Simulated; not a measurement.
# Single-point calculation, with input and output: CrN (part 1 of 2)

The run: single-point calculation of CrN (P-6m2, 2 atoms in the cell). Method and program: DFT r2SCAN+U, scalar-relativistic, plane waves, PAW, Ueff = 1 eV on Cr atom 1 d, spin-polarised.

The structure was built on a prototype by a generator; it need not be a known phase. It belongs to a series of runs on one base structure; here: random orbitals: harmonics, high filling. Figures and captions count atoms from 1; the log counts them from 0 in places.

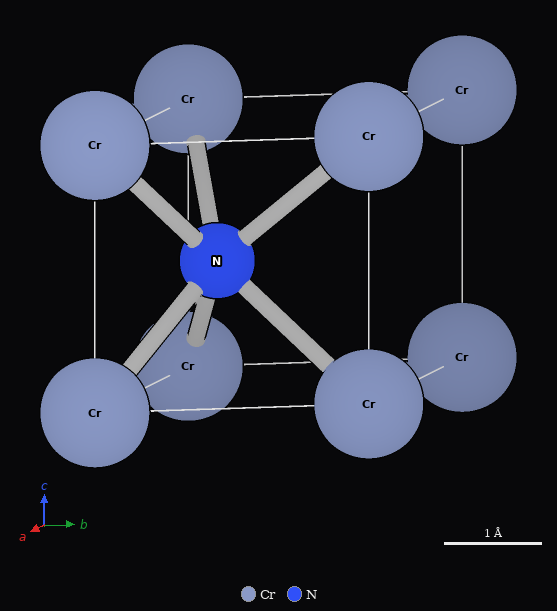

The structure (ball-and-stick view of the cell of the calculation, seen slightly off an axis). An atom can appear more than once, as a periodic image. Near neighbours in the periodic cell (some may lie outside the picture): Cr has 6 N at 2.19 Å; N has 6 Cr at 2.19 Å.

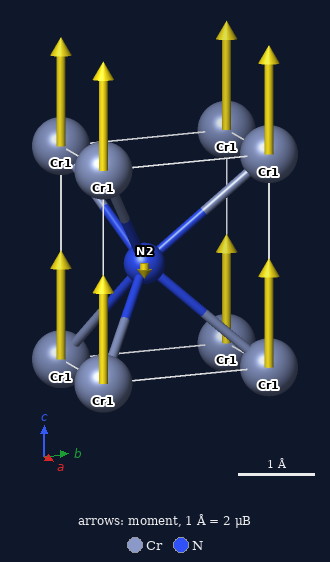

Magnetic moments of the sites as yellow arrows (ball-and-stick view of the cell of the calculation, seen slightly off an axis; atoms are numbered from 1 in the order of the input); small moments hardly show. The run is collinear, so the axis drawn is arbitrary. Site moments: Cr1 (2.90 μB); N2 (−0.41 μB). They are counted near the atoms and needn't add up to the moment of the cell.

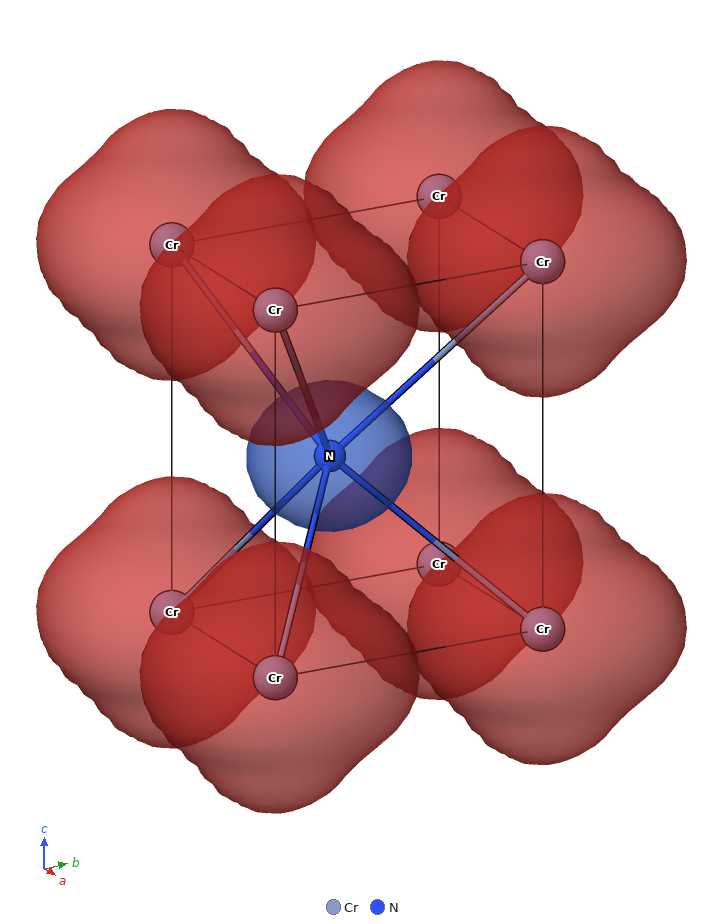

Isosurfaces of the magnetisation density (up minus down) at +0.15 (red) and −0.15 e/Å³ (blue), seen slightly off an axis. Sticks mark near contacts. The outline is the cell set on symmetry axes of the magnetic structure. The cell of the calculation (2 atoms) carries 3.0 μB net. The fields are those of the smooth PAW valence density.

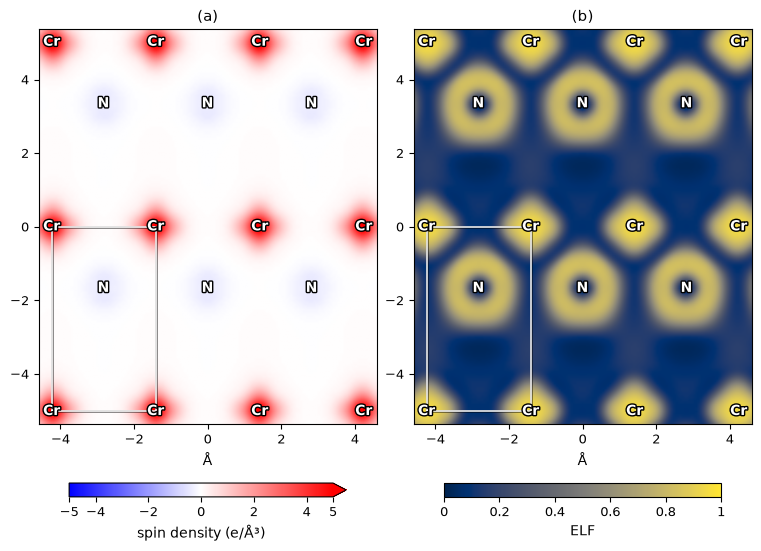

(a) magnetisation density (up minus down); (b) ELF on the (110) plane of the conventional cell of the magnetic structure. Cr–N (2.19 Å): the ELF is about 0.25 at the midpoint; no shared pair; the contact is polar. The strong features right at Cr lie inside the PAW spheres (semicore, d or f shells) and say nothing about bonding. The cell of the calculation (2 atoms) carries 3.0 μB net.

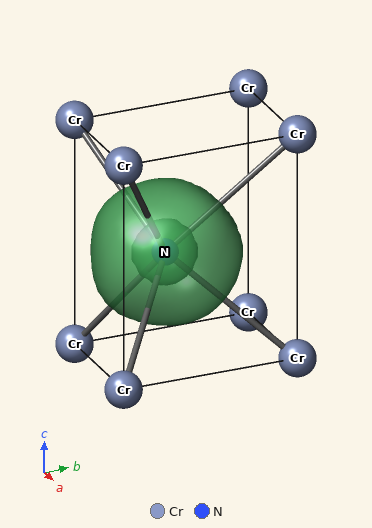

Isosurface of the ELF at 0.65 (green), seen slightly off an axis. Only the valence region is drawn (cores and ρ < 0.01 e/Å³ removed). Sticks mark near contacts. The outline is the cell set on symmetry axes of the magnetic structure. Along the contacts the grid gives the following. Cr–N (2.19 Å): the ELF is about 0.25 at the midpoint (no shared pair; the contact is polar).

These pictures come from the run below.

The input:
```yaml
crystal:
  lattice:
    - [2.89624747, 0.0, 0.0]
    - [-1.44812373, 2.50822388, 0.0]
    - [0.0, 0.0, 2.82659404]
  atoms:
    - { symbol: Cr, position: [0.0, 0.0, 0.0], spin: 3.0 }
    - { symbol: "N", position: [0.6666666667, 0.3333333333, 0.5] }
basis:
  ecutwfc: 500
  ecutrho_ratio: 4
kpoints:
  mp_grid: { grid: [7, 7, 7] }
hamiltonian:
  xc: r2scan
  hubbard:
    sites:
      - { site: 0, l: d, u_eff: 1.0, starting_ns: [{ spin: up, occupation_matrix: s0up }, { spin: down, occupation_matrix: s0down }] }
    occupation_matrices:
      s0up:
        matrix:
          - [0.97, 0.0, 0.0, 0.0, 0.0]
          - [0.0, 0.02, 0.0, 0.0, 0.0]
          - [0.0, 0.0, 0.02, 0.0, 0.0]
          - [0.0, 0.0, 0.0, 0.97, 0.0]
          - [0.0, 0.0, 0.0, 0.0, 0.97]
      s0down:
        matrix:
          - [0.02, 0.0, 0.0, 0.0, 0.0]
          - [0.0, 0.02, 0.0, 0.0, 0.0]
          - [0.0, 0.0, 0.02, 0.0, 0.0]
          - [0.0, 0.0, 0.0, 0.02, 0.0]
          - [0.0, 0.0, 0.0, 0.0, 0.02]
    ns_hold: until_converged
scf:
  occupations: { method: gaussian, width: 0.05 }
  lower_state_search: "off"
  max_iter: 150
output:
  forces: true
  stress: true
  eigenvalues: true
  populations: true
  hubbard: { sites: [{ site: 0, l: d }] }
  write_density: true
  write_potential: true
  elf: true
  volumetric_format: npy
magnetization:
  spin_polarized: true
```

Command:
```bash
dft run input.yaml --threads 2 --pin off --max-ram 3072MiB --backend cpu --events-out ev --progress --plain --runs-dir out
```

What the program printed:
```
Cr: projections on atomic orbitals take those of the free atom [Ne] 3s2 3p6 3d5 4s1, of charge +0.00 (hamiltonian.pseudopotentials.projection_atoms); the dataset's partial waves leave at most 7.0e-7 of an orbital's norm unspanned inside its sphere
N: projections on atomic orbitals take those of the free atom [He] 2s2 2p3, of charge +0.00 (hamiltonian.pseudopotentials.projection_atoms); the dataset's partial waves leave at most 9.3e-9 of an orbital's norm unspanned inside its sphere
Engine: dft, aarch64-unknown-linux-gnu
Pseudopotentials: kind: paw
Pseudopotential: Cr, paw, valence charge 14, recommended cutoff 500 eV (meta_gga), Cr.paw
Pseudopotential: N, paw, valence charge 5, recommended cutoff 500 eV (meta_gga), N.paw
Functional definition: r2SCAN
  parameter k0 = 0.174
  parameter k1 = 0.065
  parameter a1 = 4.9479
  exchange = r2scan_x(k0 = k0, k1 = k1, a1 = a1)
  correlation = r2scan_c
Crystal: 2 atoms, lattice volume = 20.534 Å³
Basis set: ecut = 500 eV, 527 PW (Γ), exchange–correlation on 96×96×96 points (64 copies of the dense FFT grid, shifted against one another)
Bands: 15, of which v1, the nominal top of the filled ones, is band 10 counted from 1 (9 counted from 0)
Symmetry: 12 space group operations
Space group: P-6m2 (ITA 187), of the structure as read, at distance tolerance 2.7e-5 Å
Magnetic group: BNS 187.209 (UNI 1439), of the structure as read, at distance tolerance 2.7e-5 Å
k-points: 32 of 343 (time reversal used)
Non-local potential: Cr, projectors of the file, l = 0: 3, l = 1: 2, l = 2: 3, l = 3: 1
Non-local potential: N, projectors of the file, l = 0: 2, l = 1: 2, l = 2: 1
PAW form: soft (Blöchl's): semilocal exchange-correlation on the pseudo side does not see the compensation charge
PAW frozen core: Cr, regenerated for the run's functional (the file was generated under x = pbe(κ = 0.804, μ = 0.2195149727645171), c = pbe(β = 0.06672455060314922))
PAW frozen core: N, regenerated for the run's functional (the file was generated under x = pbe(κ = 0.804, μ = 0.2195149727645171), c = pbe(β = 0.06672455060314922))
PAW one-centre angular grid: Cr, 590 points (default); XC on 160 Gauss nodes
PAW one-centre angular grid: N, 302 points (default); XC on 160 Gauss nodes
Initial density: superposition of atomic densities (chi_scale 0.1, normalization cell, long waves kept (reshape's long-wave potential 0.00 eV rms))
Starting moments: Σ|m| = 3 μB on 1 of 2 sites
Initial wavefunctions: pseudopotential atomic-orbital guess
Functional: x = r2scan, c = r2scan; τ floored in thin density (d = 2e-4 eV/Å³)
```

Run time: the run behind this (2 atoms in its input) took 19 s (wall time) on 2 threads of Arm Neoverse N1, with a peak memory of 0.37 GiB. The host was shared with other jobs. The program was a development build.
